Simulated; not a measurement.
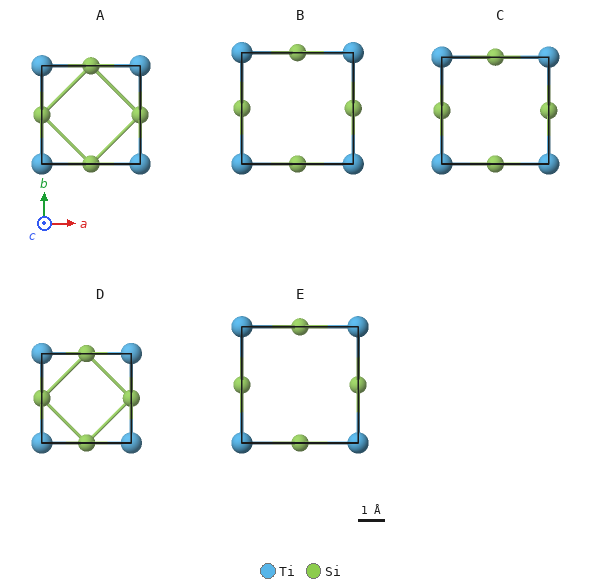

5 geometries from one relaxation of solid Ti2Si3 (a generated structure, set up in P4/mmm) (coarse preliminary run), in shuffled order. Style: ball-and-stick. Shown: the cell of the calculation, along the c axis.

Computed with DFT PBE, scalar-relativistic, plane waves, PAW. (plane-wave cutoff 420 eV; k-point mesh 6 × 6 × 4; occupations gaussian; smearing width 0.1 eV; no spin polarisation; cell and atoms relaxed; force threshold 0.04 eV/Å; at most 70 steps)

Question: Put them in the order of the run, from the start to the converged end.

Answer: D, A, C, B, E. They are steps 0, 2, 4, 7, 17, at +6562 meV per atom, +1250 meV per atom, +315 meV per atom, +119 meV per atom relative to the last. The largest moves relative to the cell, 1.00 Å, are those of Ti atoms. Si stays in place. Cell: a = b 3.494 → 4.539 Å (+29.9 %), c 7.186 → 6.743 Å (−6.2 %). Volume +58.4 %. Among the contacts that change: Ti–Ti 4.204 → 1.950 Å, Ti–Ti 2.982 → 4.792 Å, Si–Ti 2.297 → 3.300 Å, Si–Ti 1.491 → 2.396 Å. New near contacts form, among them: Ti–Ti (4.20 → 1.95 Å). Bond angles that change, for instance: Ti–Si–Ti 81.0° → 93.1°, Si–Ti–Si 99.0° → 86.9°, Ti–Si–Ti 99.0° → 86.9°. The space group stays P4/mmm (No. 123). After 14 accepted moves (17 points after the start) the energy has fallen by 6562 meV per atom. The largest force component goes from 36 to 0.016 eV/Å. The pressure goes from 139.36 to −0.02 GPa. The line search rejected the trial step at point 8 of the run, counted from 0. At 2 points the geometry stayed and the basis and grid were re-selected for the new cell (energy shift of 69.1 meV per atom at most each time).

Time and hardware: the PBE cell relaxation behind this (5 atoms in its input) took 3.5 min on one thread of Intel Xeon at 2.5 GHz (Skylake/Cascade Lake), with a peak memory of 0.46 GiB. Command: `dft run input.yaml --threads 1 --pin off --max-ram 2560MiB --backend cpu --events-out ev --progress --plain --runs-dir out`. The host was shared with other jobs. The program was a development build.
